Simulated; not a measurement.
**Two runs on WSe**

System: WSe (Pm-3m, 2 atoms in the cell).
Method of the first run: DFT PBEsol, scalar-relativistic, plane waves, PAW, spin-polarised.

The structure was built on a prototype by a generator; it need not be a known phase. Text and figures count atoms from 1; the logs count them from 0 in places.

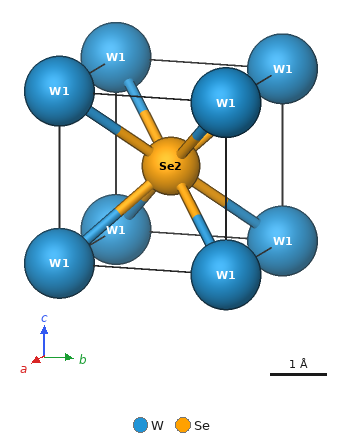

**Figure 1.** The input geometry (ball-and-stick view of the cell of the calculation, seen slightly off an axis; atoms are numbered from 1 in the order of the input). An atom can appear more than once, as a periodic image. Near neighbours in the periodic cell (some may lie outside the picture): W has 8 Se at 2.75 Å; Se has 8 W at 2.75 Å.

**Input, the first run**
```yaml
crystal:
  lattice:
    - [3.1731797276, 0.0, 0.0]
    - [0.0, 3.1731797276, 0.0]
    - [0.0, 0.0, 3.1731797276]
  atoms:
    - { symbol: W, position: [0.0, 0.0, 0.0], spin: 2.5 }
    - { symbol: Se, position: [0.5, 0.5, 0.5] }
basis:
  ecutwfc: 420
kpoints:
  mp_grid: { grid: [14, 14, 14] }
hamiltonian:
  xc: pbesol
scf:
  occupations: { method: gaussian, width: 0.1 }
  lower_state_search: "off"
output:
  forces: true
  stress: true
  eigenvalues: true
  populations: true
magnetization:
  spin_polarized: true
```

Command:
```bash
dft run input.yaml --threads 1 --pin off --max-ram 2560MiB --backend cpu --events-out ev --progress --plain --runs-dir out
```

Hardware: 1 thread of Intel Xeon @ 2.50GHz (Skylake/Cascade Lake), 189 GiB of memory available, shared host.

**Output, shortened to warnings, some set-up lines, iterations and results (the first run)**
```
WARN: the starting moments were not kept: the SCF closed with an absolute magnetisation of 1.5e-6 μB, where they sum to 2.5 μB in size (1 site). That is at most 0.1 of that sum. Measured as dr2_m measures the in/out step, that magnetisation stands 4.9e-13 eV from none, at or under the dr2_threshold of 1.0e-7 eV: it is no larger than a step whose dr2_m would equal this threshold. The system may …
Basis set: ecut = 420 eV, 619 PW (Γ), exchange–correlation on 48×48×48 points (8 copies of the dense FFT grid, shifted against one another)
Symmetry: 48 space group operations
k-points: 120 of 2744
Initial density: superposition of atomic densities (chi_scale 0.1, normalization cell)
[...]
SCF iter   1: F=—  HF=-15679.431998 eV  |F-HF|=—  |Δ(HF+E_count)|=         —  Δρ=7.56e-2 (↑7.56e-2 ↓6.93e-2)  dr2=1.98e-1  dr2_m=1.48e0  M=0.775 μB ∫|m|=0.855 μB  β_m=0.30  …
SCF iter   2: F=—  HF=-15679.631137 eV  |F-HF|=—  |Δ(HF+E_count)|=   1.99e-1  Δρ=5.65e-2 (↑5.65e-2 ↓5.21e-2)  dr2=1.21e-1  dr2_m=8.31e-1  M=0.636 μB ∫|m|=0.712 μB  β_m=0.30  …
SCF iter   3: F=—  HF=-15679.730686 eV  |F-HF|=—  |Δ(HF+E_count)|=   9.95e-2  Δρ=4.04e-2 (↑3.90e-2 ↓4.04e-2)  dr2=1.58e-3  dr2_m=4.61e-1  M=0.531 μB ∫|m|=0.601 μB  β_m=0.30  …
SCF iter   4: F=—  HF=-15679.804488 eV  |F-HF|=—  |Δ(HF+E_count)|=   7.38e-2  Δρ=3.05e-2 (↑3.05e-2 ↓3.05e-2)  dr2=5.40e-4  dr2_m=2.73e-1  M=0.425 μB ∫|m|=0.490 μB  β_m=0.30  …
SCF iter   5: F=—  HF=-15679.851785 eV  |F-HF|=—  |Δ(HF+E_count)|=   4.73e-2  Δρ=2.34e-2 (↑2.34e-2 ↓2.34e-2)  dr2=5.77e-5  dr2_m=1.60e-1  M=0.349 μB ∫|m|=0.407 μB  β_m=0.30  …
[... 7 lines ...]
SCF iter  13: F=—  HF=-15679.935849 eV  |F-HF|=—  |Δ(HF+E_count)|=   5.81e-5  Δρ=2.18e-5 (↑2.18e-5 ↓2.03e-5)  dr2=4.39e-7  dr2_m=5.68e-8  M=0.000 μB ∫|m|=0.000 μB  β_m=0.83  …
SCF iter  14: F=-15679.935849 eV  HF=-15679.935849 eV  |F-HF|=6.59e-9  |Δ(HF+E_count)|=   1.56e-7  Δρ=8.56e-6 (↑6.96e-6 ↓8.56e-6)  dr2=1.03e-8  dr2_m=1.57e-8  M=-0.000 μB …
SCF iter  15: F=-15679.935849 eV  HF=-15679.935849 eV  |F-HF|=2.00e-11  |Δ(HF+E_count)|=   9.07e-9  Δρ=1.49e-6 (↑1.36e-6 ↓1.49e-6)  dr2=5.47e-10  dr2_m=4.68e-10  M=-0.000 μB …
SCF iter  16: F=-15679.935849 eV  HF=-15679.935849 eV  |F-HF|=3.64e-12  |Δ(HF+E_count)|=  3.82e-10  Δρ=1.69e-7 (↑1.61e-7 ↓1.69e-7)  dr2=5.62e-12  dr2_m=6.10e-12  M=-0.000 μB …
SCF 1 converged in 16 iterations: F = -15679.935849 eV  dr2 = 5.62e-12
SCF converged after 16 iterations
Magnetization: -0.0000 μB (15.0000 up, 15.0000 down)
Absolute magnetization: 0.0000 μB (∫|ρ↑−ρ↓|, with the PAW one-centre terms)
Spin contamination: 0.0000 ħ² per cell (⟨S²⟩ above its minimum at these occupations)
Per-site moments (μB) at R_I (Å): [(-7.959901735291152e-7, 1.1335723801360962), (-4.7579296976252066e-8, 1.1335723801360962)]
Free energy (F): -15679.935849 eV
Harris-Foulkes:  -15679.935849 eV  (|F-HF|=3.64e-12)
Internal energy: -15679.927242 eV  (E = F + TS)
E sigma→0 (E₀):  -15679.931546 eV
Entropy (-TS):   -0.008607 eV (-4.303 meV/atom)
Fermi energy:    19.506441 eV
--- Per-component energies (eV) ---
  E_band       = -357.110484
  E_kinetic    = 570.427224
  E_local      = -2440.875046  (includes V_loc(G=0)·N_el)
  E_nonlocal   = -585.208917
  E_hartree    = 1174.982728
  E_xc         = -368.694376
  E_vxc        = -337.143275  (∫ρ·V_xc dr)
  E_paw        = -10306.775802  (= ΣΔE_a)
  E_vpaw       = 85.724798  (= ΣTr[D̂ρ^β])
  E_aug_tail   = -0.000665  (compensation charges beyond the density's cutoff)
  E_ewald      = -3725.012632
  E_core_change = 1.230243  (= ΣΔE_core)
  E_smearing   = -0.008607  (= −TS)
  E_closure    = 0.000000  (closes the sum)
  Σ components = -15679.935849   (vs F -15679.935849, Δ=0.00e0)
--- Forces (eV/Å), atoms counted from 1 ---
  atom   1  W     -0.00000000    -0.00000000     0.00000000
  atom   2  Se    -0.00000000    -0.00000000    -0.00000000
  max |Σ_I F_I| component: 3.83e-30 eV/Å
--- Stress (GPa, compression-positive) ---
      -11.460733       0.000000       0.000000
        0.000000     -11.460733       0.000000
        0.000000      -0.000000     -11.460733
  P = ⅓ Tr σ = -11.4607 GPa (-114.607 kbar)
--- Löwdin populations: 2 sites ---
  site symbol       q [e]    m [muB]
     0      W     13.8709    -0.0000
     1     Se     15.9082     0.0000
  spilling = 0.007363 (of n_electrons = 30.000000)
```

The input of the second run differs as follows (lines with − go, lines with + come):
```diff
-    - [3.1731797276, 0.0, 0.0]
-    - [0.0, 3.1731797276, 0.0]
-    - [0.0, 0.0, 3.1731797276]
+    - [3.1121418423, 0.0, 0.0]
+    - [0.0, 3.1121418423, 0.0]
+    - [0.0, 0.0, 3.1121418423]
```

What does this change do to the results?

With the same functional and potentials, the second run lies 34.2 meV per atom lower. The pressure goes from −11.46 to 0.00 GPa. The volume per atom goes from 15.98 to 15.07 Å³. The cell is scaled evenly with the atoms at fixed fractional positions, so −ΔP/Δ ln V estimates the bulk modulus midway between the two volumes: about 200 GPa. The SCF takes 15 iterations against 16.

**Output, shortened to warnings, some set-up lines, iterations and results (the second run)**
```
WARN: the starting moments were not kept: the SCF closed with an absolute magnetisation of 2.1e-6 μB, where they sum to 2.5 μB in size (1 site). That is at most 0.1 of that sum. Measured as dr2_m measures the in/out step, that magnetisation stands 7.8e-13 eV from none, at or under the dr2_threshold of 1.0e-7 eV: it is no larger than a step whose dr2_m would equal this threshold. The system may …
Basis set: ecut = 420 eV, 619 PW (Γ), exchange–correlation on 48×48×48 points (8 copies of the dense FFT grid, shifted against one another)
Symmetry: 48 space group operations
k-points: 120 of 2744
Initial density: superposition of atomic densities (chi_scale 0.1, normalization cell)
[...]
SCF iter   1: F=—  HF=-15679.469711 eV  |F-HF|=—  |Δ(HF+E_count)|=         —  Δρ=7.93e-2 (↑7.93e-2 ↓7.42e-2)  dr2=2.04e-1  dr2_m=1.57e0  M=0.674 μB ∫|m|=0.754 μB  β_m=0.30  …
SCF iter   2: F=—  HF=-15679.688967 eV  |F-HF|=—  |Δ(HF+E_count)|=   2.19e-1  Δρ=5.93e-2 (↑5.93e-2 ↓5.56e-2)  dr2=1.24e-1  dr2_m=8.77e-1  M=0.539 μB ∫|m|=0.613 μB  β_m=0.30  …
SCF iter   3: F=—  HF=-15679.798715 eV  |F-HF|=—  |Δ(HF+E_count)|=   1.10e-1  Δρ=4.26e-2 (↑4.14e-2 ↓4.26e-2)  dr2=1.46e-3  dr2_m=4.86e-1  M=0.438 μB ∫|m|=0.504 μB  β_m=0.30  …
SCF iter   4: F=—  HF=-15679.877739 eV  |F-HF|=—  |Δ(HF+E_count)|=   7.90e-2  Δρ=3.18e-2 (↑3.17e-2 ↓3.18e-2)  dr2=5.40e-4  dr2_m=2.79e-1  M=0.353 μB ∫|m|=0.410 μB  β_m=0.30  …
SCF iter   5: F=—  HF=-15679.925676 eV  |F-HF|=—  |Δ(HF+E_count)|=   4.79e-2  Δρ=2.39e-2 (↑2.39e-2 ↓2.39e-2)  dr2=6.97e-5  dr2_m=1.57e-1  M=0.298 μB ∫|m|=0.345 μB  β_m=0.30  …
[... 6 lines ...]
SCF iter  12: F=—  HF=-15680.004283 eV  |F-HF|=—  |Δ(HF+E_count)|=   5.65e-6  Δρ=1.68e-4 (↑1.68e-4 ↓8.86e-5)  dr2=1.54e-5  dr2_m=3.17e-6  M=0.003 μB ∫|m|=0.004 μB  β_m=0.64  …
SCF iter  13: F=—  HF=-15680.004285 eV  |F-HF|=—  |Δ(HF+E_count)|=   2.02e-6  Δρ=3.41e-5 (↑3.41e-5 ↓2.07e-5)  dr2=5.81e-7  dr2_m=1.51e-7  M=0.001 μB ∫|m|=0.001 μB  β_m=0.78  …
SCF iter  14: F=-15680.004285 eV  HF=-15680.004285 eV  |F-HF|=3.00e-9  |Δ(HF+E_count)|=   1.44e-7  Δρ=3.26e-6 (↑3.26e-6 ↓2.35e-6)  dr2=4.48e-9  dr2_m=1.65e-9  M=0.000 μB …
SCF iter  15: F=-15680.004285 eV  HF=-15680.004285 eV  |F-HF|=1.09e-11  |Δ(HF+E_count)|=   1.52e-9  Δρ=2.85e-7 (↑2.85e-7 ↓1.85e-7)  dr2=1.01e-11  dr2_m=1.33e-11  M=-0.000 μB …
SCF 1 converged in 15 iterations: F = -15680.004285 eV  dr2 = 1.01e-11
SCF converged after 15 iterations
Magnetization: -0.0000 μB (15.0000 up, 15.0000 down)
Absolute magnetization: 0.0000 μB (∫|ρ↑−ρ↓|, with the PAW one-centre terms)
Spin contamination: 0.0000 ħ² per cell (⟨S²⟩ above its minimum at these occupations)
Per-site moments (μB) at R_I (Å): [(-3.822261487354748e-7, 1.1117674819400756), (-9.001728860156495e-8, 1.1117674819400756)]
Free energy (F): -15680.004285 eV
Harris-Foulkes:  -15680.004285 eV  (|F-HF|=1.09e-11)
Internal energy: -15679.996961 eV  (E = F + TS)
E sigma→0 (E₀):  -15680.000623 eV
Entropy (-TS):   -0.007324 eV (-3.662 meV/atom)
Fermi energy:    20.902129 eV
--- Per-component energies (eV) ---
  E_band       = -318.780283
  E_kinetic    = 574.583054
  E_local      = -2336.073640  (includes V_loc(G=0)·N_el)
  E_nonlocal   = -585.098952
  E_hartree    = 1140.811698
  E_xc         = -370.422648
  E_vxc        = -339.401883  (∫ρ·V_xc dr)
  E_paw        = -10306.955426  (= ΣΔE_a)
  E_vpaw       = 85.588418  (= ΣTr[D̂ρ^β])
  E_aug_tail   = -0.000645  (compensation charges beyond the density's cutoff)
  E_ewald      = -3798.070643
  E_core_change = 1.230243  (= ΣΔE_core)
  E_smearing   = -0.007324  (= −TS)
  E_closure    = -0.000000  (closes the sum)
  Σ components = -15680.004285   (vs F -15680.004285, Δ=0.00e0)
--- Forces (eV/Å), atoms counted from 1 ---
  atom   1  W     -0.00000000     0.00000000    -0.00000000
  atom   2  Se    -0.00000000     0.00000000     0.00000000
  max |Σ_I F_I| component: 7.89e-30 eV/Å
--- Stress (GPa, compression-positive) ---
       -0.002987       0.000000       0.000000
        0.000000      -0.002987       0.000000
       -0.000000       0.000000      -0.002987
  P = ⅓ Tr σ = -0.0030 GPa (-0.030 kbar)
--- Löwdin populations: 2 sites ---
  site symbol       q [e]    m [muB]
     0      W     13.9186    -0.0000
     1     Se     15.8558    -0.0000
  spilling = 0.007520 (of n_electrons = 30.000000)
```

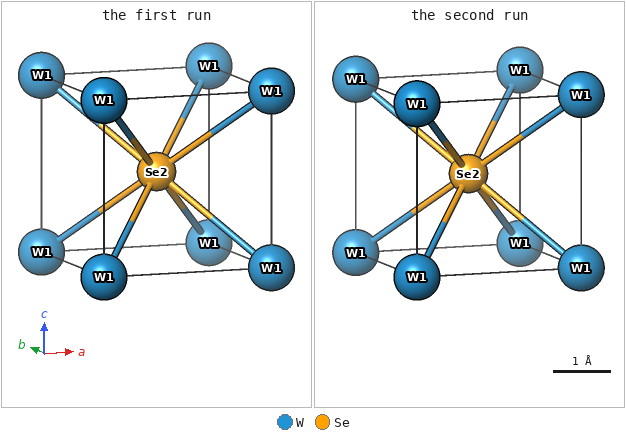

**Figure 2.** The two input geometries at one scale (ball-and-stick view of the cell of the calculation, seen slightly off an axis). The atoms keep their places relative to the cell (all moves are under 0.005 Å). Cell: a = b = c 3.173 → 3.112 Å (−1.9 %). Volume −5.7 %. Among the contacts that change: W1–Se2 2.748 → 2.695 Å.

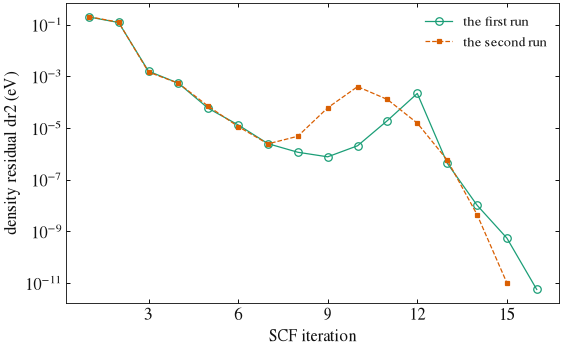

**Figure 3.** Convergence of the two runs: density residual dr2 against the SCF iteration. The first run takes 16 iterations in all, and the second run takes 15.

**The two runs side by side**

| quantity | the first run | the second run |
| --- | --- | --- |
| outcome | converged | converged |
| free energy per atom (eV) | −7839.9679 | −7840.0021 |
| energy per atom, smearing taken to zero (eV) | −7839.9658 | −7840.0003 |
| gap on the mesh (eV) | 0.00 | 0.00 |
| net moment of the cell (μB) | 0.00 | 0.00 |
| absolute moment of the cell (μB) | 0.00 | 0.00 |
| pressure (GPa) | −11.46 | 0.00 |
| volume per atom (Å³) | 15.98 | 15.07 |
| largest force (eV/Å) | 0.000 | 0.000 |
| SCF iterations | 16 | 15 |
| irreducible k-points | 120 | 120 |
| plane waves at Γ | 619 | 619 |
| wall time (shared host) | 39 s | 32 s |

For both runs: Warnings: starting moments were lost or changed. Spin–orbit coupling is left out, which matters for W. For the first run: The cell is under a tension of 11.5 GPa at this level, so it is not at its volume of zero pressure.
